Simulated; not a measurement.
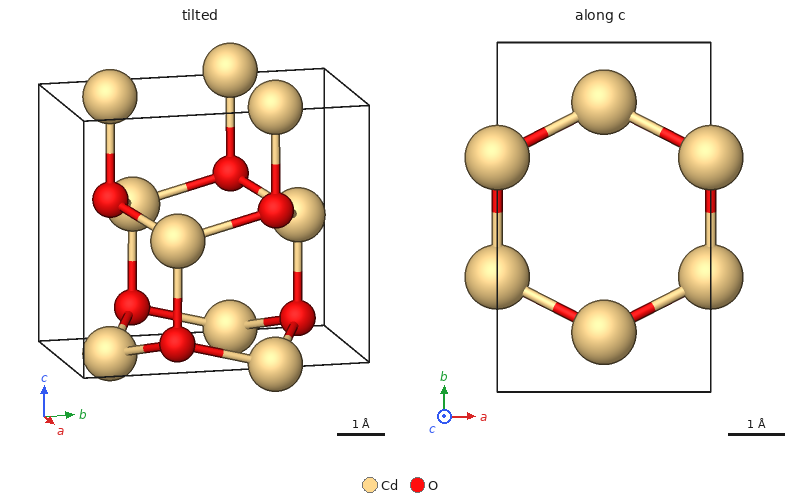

We look at a ball-and-stick model of the crystal slightly off an axis and along the c axis. The box is the conventional unit cell; atoms on or close to its faces, edges and corners are drawn wherever they repeat.

CdO, space group Cmc2_1 (No. 36), a = 3.862 Å, b = 6.322 Å, c = 5.635 Å, α = 90.00°, β = 90.00°, γ = 90.00°. Its origin is a structure type filled with these elements by a generator (whether the compound takes this form wasn't checked). The cell was then strained or its atoms displaced on purpose. A calculation with the program used it as input.

This one geometry was computed with an electronic-structure code (DFT, plane waves, PAW) at three levels of theory: HSE06, PBE and r2SCAN. It was relaxed with r2SCAN and then strained.

> Which level gives the highest pressure at this volume, and what does that say about its equilibrium volume?

Highest: PBE (-2.3 GPa), which points to the largest equilibrium volume. Lowest, with the smallest volume: HSE06 (-5.7 GPa) and r2SCAN (-5.9 GPa). Levels within 0.5 GPa of each other can't be told apart.

> How does the band gap change with the level of theory?

PBE: a gap of 0.07 eV, indirect; r2SCAN: a gap of 0.14 eV, direct; HSE06: a gap of 1.05 eV, direct.

> Collect the results in a table.

| level | cutoff (eV) | k-mesh of the run's cell | gap (eV) | pressure (GPa) |
| --- | --- | --- | --- | --- |
| HSE06 | 420 | 6×6×4 | 1.05 | -5.7 |
| PBE | 420 | 12×12×4 | 0.07 | -2.3 |
| r2SCAN | 500 | 12×12×4 | 0.14 | -5.9 |

Gaps are taken on the k-mesh, the band path or extra points of each run.

Wall-clock times with 4 atoms in the input: PBE single point, 5.5 s; r2SCAN single point, 15 s; HSE06 single point, 60 s. They ran on 4 threads (processor not recorded). The times give a sense of scale, and aren't a controlled comparison. The program was a development build.
